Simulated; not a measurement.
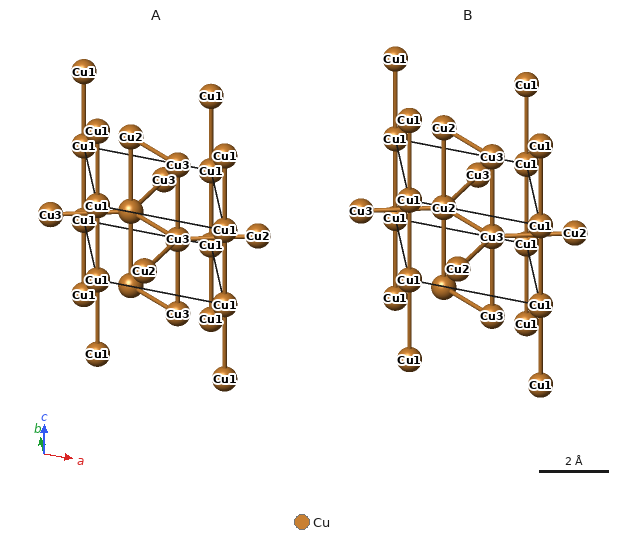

Two geometries of solid Cu (built on the omega_191 type) (coarse preliminary run), drawn at one scale. One is the start of a relaxation, the other its converged end. The picture is a ball-and-stick view of the cell of the calculation, seen from a free direction.

Theory: DFT r2SCAN, scalar-relativistic, plane waves, PAW. (plane-wave cutoff 500 eV; k-point mesh 6 × 6 × 6; occupations gaussian; smearing width 0.1 eV; no spin polarisation; cell and atoms relaxed; force threshold 0.04 eV/Å; at most 70 steps)

Question: Which geometry has the lower energy?

Answer: Structure A is the relaxed one. Case: omega type (P6/mmm, No. 191). The atoms keep their places relative to the cell (all moves are under 0.005 Å). The volume changes by −12.2 %, with a = b 4.220 → 4.095 Å (−3.0 %), c 2.587 → 2.411 Å (−6.8 %). Some distances before and after: Cu1–Cu1 2.587 → 2.411 Å, Cu2–Cu3 2.436 → 2.364 Å. The space group stays P6/mmm (No. 191). The energy falls by 92.2 meV per atom in 3 accepted moves (4 points after the start). All forces vanish by symmetry, so only the cell relaxes. Pressure: −14.56 GPa at the start and −0.16 GPa at the end. The SCF was repeated once at an unchanged geometry on a basis and grid sized afresh for the cell, which shifted the energy by 0.5 meV per atom at most.

Limits of the set-up: the k-point mesh may be coarse for a cell with partly filled bands.

Run time: the r2SCAN cell relaxation behind this (3 atoms in its input) took 26 s on one thread (processor not recorded). The program was a development build.
